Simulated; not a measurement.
**MoSe₂: Wannier-function calculation (part 1 of 2)**

- system: MoSe₂ (P6₃/mmc, 6 atoms in the cell)
- method: DFT, PBE, plane waves, PAW, no spin polarisation

The structure was built on a prototype by a generator. The geometry comes from this level: r2scan-rvv10. Figures and captions count atoms from 1; the log counts them from 0 in places.

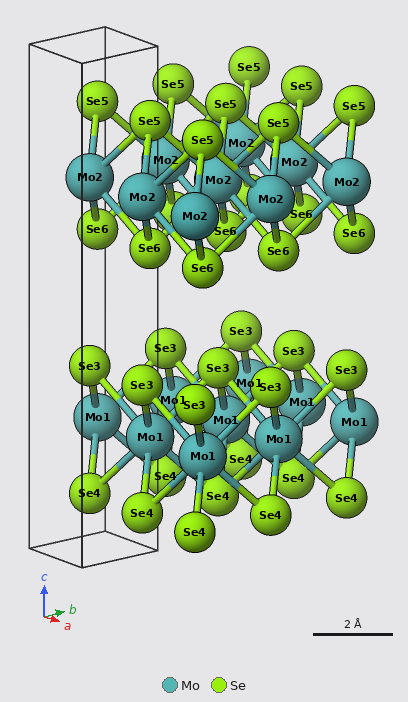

Figure 1. The structure as given in the input (ball-and-stick view of the cell of the calculation, repeated 3 × 3 × 1, seen slightly off an axis; atoms are numbered from 1 in the order of the input). Near neighbours in the crystal (not all of them lie inside the picture): Mo has 6 Se at 2.53 Å; Se has 3 Mo at 2.53 Å.

**Summary**

| quantity | value |
| --- | --- |
| outcome | converged |
| space group (tolerance 0.01 Å) | P6₃/mmc (194) |
| electrons treated | 92 |
| free energy | −31792.3896 eV |
| total spread of the Wannier functions | 26.186 Å² |
| Fermi energy | 12.027 eV |
| gap on the k-point mesh | 0.98 eV |
| hardware | 4 threads of Arm Neoverse V1, 24 GiB of memory available, shared host |
| wall time | 9.4 s (CPU time 36 s) |
| peak memory | 0.61 GiB |

**Notes**

Settings chosen away from the usual ones: mesh.

**The input**
```yaml
crystal:
  lattice:
    - [3.3053967701, 0.0, 0.0]
    - [-1.652698385, 2.8625575725, 0.0]
    - [0.0, 0.0, 13.0878308593]
  atoms:
    - { symbol: Mo, position: [0.3333333333, 0.6666666667, 0.25] }
    - { symbol: Mo, position: [0.6666666667, 0.3333333333, 0.75] }
    - { symbol: Se, position: [0.6666666667, 0.3333333333, 0.3766314226] }
    - { symbol: Se, position: [0.6666666667, 0.3333333333, 0.1233685774] }
    - { symbol: Se, position: [0.3333333333, 0.6666666667, 0.8766314226] }
    - { symbol: Se, position: [0.3333333333, 0.6666666667, 0.6233685774] }
kpoints:
  mp_grid: { grid: [9, 9, 2] }
  band_path:
    path:
      - [[0.0, 0.0, 0.0], [0.5, 3.766730112784e-17, 0.0], [0.3333333333333, 0.3333333333333, 0.0], [0.0, 0.0, 0.0], [0.0, 0.0, 0.5], [0.5, 3.766730112784e-17, 0.5], [0.3333333333333, 0.3333333333333, 0.5], [0.0, 0.0, 0.5]]
      - [[0.5, 3.766730112784e-17, 0.5], [0.5, 3.766730112784e-17, 0.0]]
      - [[0.3333333333333, 0.3333333333333, 0.5], [0.3333333333333, 0.3333333333333, 0.0]]
    npoints: 10
hamiltonian:
  xc: pbe
scf:
  occupations: { method: fixed }
  n_extra_bands: 6
output:
  forces: false
  stress: false
  eigenvalues: true
  wannier:
    kmesh: [3, 3, 3]
    projections: [{ species: Se, l: s, shell: 4 }, { species: Se, l: p, shell: 4 }]
    minimise: true
    write_hr: true
    conv_tol: 1.0e-08
    max_iter: 1000
  write_density: true
  write_potential: true
  elf: true
  volumetric_format: npy
```

**File wannier.win**
```
! dft wannier90 interface
! projections by site (counted from 0) and shell: 2 4S, 3 4S, 4 4S, 5 4S, 2 4P, 3 4P, 4 4P, 5 4P
! states of the run's bands (counted from 1): 29-32, combinations of 33-54
! their least projectability: 0.7921
num_bands = 16
num_wann  = 16
num_iter  = 2000
conv_tol = 1e-8
conv_window = 5
guiding_centres = true
write_hr = true

begin unit_cell_cart
Ang
        3.305396770103677  -2.8867467573511636e-11                      0.0
      -1.6526983850268384       2.8625575725112498                      0.0
                      0.0                      0.0            13.0878308593
end unit_cell_cart

begin atoms_frac
Mo        0.3333333333333333       0.6666666666666666                     0.25
Mo        0.6666666666666666       0.3333333333333333                     0.75
Se        0.6666666666666666       0.3333333333333333             0.3766314226
Se        0.6666666666666666       0.3333333333333333             0.1233685774
Se        0.3333333333333333       0.6666666666666666             0.8766314226
Se        0.3333333333333333       0.6666666666666666             0.6233685774
end atoms_frac

mp_grid = 3 3 3
```

Launch command:
```bash
dft run input.yaml --threads 4 --pin off --max-ram 5529MiB --backend cpu --events-out ev --progress --plain --runs-dir out
```

**Log**
```
scf.n_extra_bands = 6 over 46 filled bands (N_el = 92.0): the run solves 52 bands
Engine: dft, aarch64-unknown-linux-gnu
Pseudopotentials: kind: paw
Pseudopotential: Mo, paw, valence charge 14, recommended cutoff 420 eV (normal), Mo.paw
Pseudopotential: Se, paw, valence charge 16, recommended cutoff 420 eV (normal), Se.paw
Functional definition: PBE
  parameter kappa = 0.804
  parameter beta = 0.06672455060314922
  exchange = pbe_x(kappa = kappa, mu = beta*pi^2/3)
  correlation = pbe_c(beta = beta)
Crystal: 6 atoms, lattice volume = 123.836 Å³
Basis set: ecut = 420 eV, 2491 PW (Γ)
Bands: 52, of which v1, the nominal top of the filled ones, is band 46 counted from 1 (45 counted from 0)
Symmetry: 24 space group operations
Space group: P63/mmc (ITA 194), of the structure as read, at distance tolerance 5.0e-5 Å
k-points: 24 of 162
Non-local potential: Mo, projectors of the file, l = 0: 3, l = 1: 2, l = 2: 2, l = 3: 1
Non-local potential: Se, projectors of the file, l = 0: 2, l = 1: 2, l = 2: 3, l = 3: 1
PAW form: soft (Blöchl's): semilocal exchange-correlation on the pseudo side does not see the compensation charge
PAW one-centre angular grid: Mo, 590 points (default); XC on 64 Gauss nodes
PAW one-centre angular grid: Se, 590 points (default); XC on 64 Gauss nodes
Initial density: superposition of atomic densities (neutral atoms: chi_scale 0, normalization atom), corrected by the library's trained network
Initial wavefunctions: pseudopotential atomic-orbital guess
Functional: x = pbe(κ = 0.804, μ = 0.2195149727645171), c = pbe(β = 0.06672455060314922)
SCF iter   1: F=—  HF=-31792.376550 eV  |F-HF|=—  |Δ(HF+E_count)|=         —  Δρ=4.79e-3  dr2=9.11e-3  ethr=1.77e-3  ⟨swp⟩=4.9  Hψ=3848  notcnv=0  defer=75
preconditioner: auto → Resta (q_TF=auto, 2.596 Å⁻¹)  ε∞=8.3  [insulator: Δε(μ)=0.986 eV  Ē_g=7.386 eV  n_scr=40 (ndim 8)  ℏωp=20.0 eV  f_vac=0.057  ε∞_Penn≈8.3]
SCF iter   2: F=—  HF=-31792.385465 eV  |F-HF|=—  |Δ(HF+E_count)|=   8.91e-3  Δρ=2.76e-3  dr2=2.54e-3  ethr=9.91e-6  ⟨swp⟩=2.0  Hψ=1983  notcnv=0  defer=94
SCF iter   3: F=—  HF=-31792.388923 eV  |F-HF|=—  |Δ(HF+E_count)|=   3.46e-3  Δρ=1.17e-3  dr2=7.52e-4  ethr=2.76e-6  ⟨swp⟩=2.0  Hψ=1599  notcnv=0  defer=94
SCF iter   4: F=—  HF=-31792.389641 eV  |F-HF|=—  |Δ(HF+E_count)|=   7.17e-4  Δρ=8.60e-5  dr2=8.23e-6  ethr=8.17e-7  ⟨swp⟩=2.2  Hψ=1818  notcnv=0  defer=94
SCF iter   5: F=—  HF=-31792.389643 eV  |F-HF|=—  |Δ(HF+E_count)|=   1.71e-6  Δρ=3.18e-5  dr2=2.07e-6  ethr=8.95e-9  ⟨swp⟩=2.0  Hψ=2268  notcnv=0  defer=35
SCF iter   6: F=—  HF=-31792.389643 eV  |F-HF|=—  |Δ(HF+E_count)|=   1.58e-8  Δρ=1.23e-5  dr2=3.66e-7  ethr=2.25e-9  ⟨swp⟩=2.0  Hψ=2269  notcnv=0  defer=35
SCF iter   7: F=-31792.389643 eV  HF=-31792.389643 eV  |F-HF|=1.41e-8  |Δ(HF+E_count)|=   1.88e-7  Δρ=4.42e-6  dr2=5.86e-8  ethr=1.09e-10  ⟨swp⟩=7.9  Hψ=3406  notcnv=0
SCF 1 converged in 7 iterations: F = -31792.389643 eV  dr2 = 5.86e-8
  greatest PAW one-centre occupation: 1.000 electrons in one spin orbital (limit 2), on the Se atom at site 4 (counted from 0), in its partial waves of l = 2
```

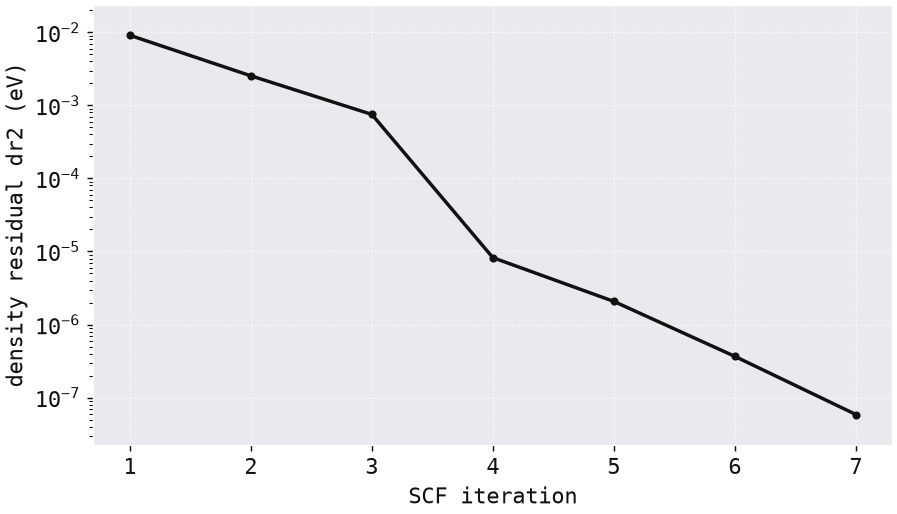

Figure 2. Convergence of the self-consistent field: density residual dr2 against the SCF iteration. The residual falls at every step.

```
NSCF: frozen V_eff on 93 k-points
NSCF: frozen V_eff on 10 k-points
the Wannier pass solved 10 of the 27 points of its mesh, and has the states at the others by symmetry: states obtained by the crystal's operations at points that were solved too leave a residual of 4.40e-13 eV (read by the count's bands and the next), within 4.76e-6 eV
NSCF: frozen V_eff on 10 k-points
the Wannier pass solved 10 of the 27 points of its mesh, and has the states at the others by symmetry: states obtained by the crystal's operations at points that were solved too leave a residual of 3.72e-13 eV (read by the count's bands and the next), within 4.76e-6 eV
SCF converged after 7 iterations
Free energy (F): -31792.389643 eV
Harris-Foulkes:  -31792.389643 eV  (|F-HF|=1.41e-8)
Internal energy: -31792.389643 eV  (E = F + TS)
E sigma→0 (E₀):  -31792.389643 eV
Fermi energy:    12.027021 eV
--- Per-component energies (eV) ---
  E_band       = -1663.306415
  E_kinetic    = 1359.283437
  E_local      = -12137.608225  (includes V_loc(G=0)·N_el)
  E_nonlocal   = -2095.762623
  E_hartree    = 5738.703604
  E_xc         = -785.865313
  E_vxc        = -853.580409  (∫ρ·V_xc dr)
  E_paw        = -14048.331785  (= ΣΔE_a)
  E_vpaw       = 586.969689  (= ΣTr[D̂ρ^β])
  E_aug_tail   = -0.002276  (compensation charges beyond the density's cutoff)
  E_ewald      = -9822.806462
  E_smearing   = -0.000000  (= −TS)
  E_closure    = -0.000000  (closes the sum)
  Σ components = -31792.389643   (vs F -31792.389643, Δ=0.00e0)
--- Band table (eV; the first three rows and the last of 24) ---
  k-point 0: bands = ["-49.1548", "-49.1548", "-35.7285", "-35.7285", "-35.7285", "-35.7285", "-35.7281", "-35.7281", "-35.7281", "-35.7281", "-35.6905", "-35.6905", "-35.6903", "-35.6903", "-35.6895", "-35.6895", "-35.6893", "-35.6893", "-35.6756", "-35.6754", "-35.6733", "-35.6731", "-23.3069", "-23.3068", "-23.1343", "-23.1343", "-23.1343", "-23.1343", "-2.7275", "-2.4876", "-1.7591", "-1.3950", "5.6825", "6.6917", "8.8070", "9.4661", "9.4661", "9.4794", "9.4794", "10.4525", "10.4525", "10.4916", "10.4916", "11.0207", "11.1678", "12.0270", "14.4916", "14.4916", "14.5476", "14.5476", "14.6901", "14.6901"]
  k-point 1: bands = ["-49.1548", "-49.1548", "-35.7285", "-35.7285", "-35.7285", "-35.7285", "-35.7281", "-35.7281", "-35.7281", "-35.7281", "-35.6904", "-35.6904", "-35.6904", "-35.6904", "-35.6894", "-35.6894", "-35.6894", "-35.6894", "-35.6755", "-35.6755", "-35.6732", "-35.6732", "-23.3068", "-23.3068", "-23.1343", "-23.1343", "-23.1343", "-23.1343", "-2.6268", "-2.6268", "-1.5592", "-1.5592", "6.0966", "6.0966", "9.4727", "9.4727", "9.4727", "9.4727", "9.7514", "9.7514", "10.4721", "10.4721", "10.4721", "10.4721", "11.8415", "11.8415", "14.5088", "14.5088", "14.5088", "14.5088", "14.7845", "14.7845"]
  k-point 2: bands = ["-49.1522", "-49.1522", "-35.7284", "-35.7284", "-35.7282", "-35.7282", "-35.7280", "-35.7280", "-35.7277", "-35.7276", "-35.6906", "-35.6905", "-35.6904", "-35.6904", "-35.6897", "-35.6896", "-35.6895", "-35.6893", "-35.6754", "-35.6752", "-35.6731", "-35.6729", "-23.3002", "-23.3002", "-23.1646", "-23.1646", "-23.1412", "-23.1412", "-2.5597", "-2.3232", "-1.6610", "-1.3133", "5.8864", "6.8903", "8.5868", "9.0383", "9.0703", "9.6282", "9.6511", "9.8103", "10.1830", "10.2310", "10.4936", "11.0412", "11.3666", "11.7524", "14.1102", "14.1281", "14.2331", "14.3640", "14.4251", "14.6294"]
```
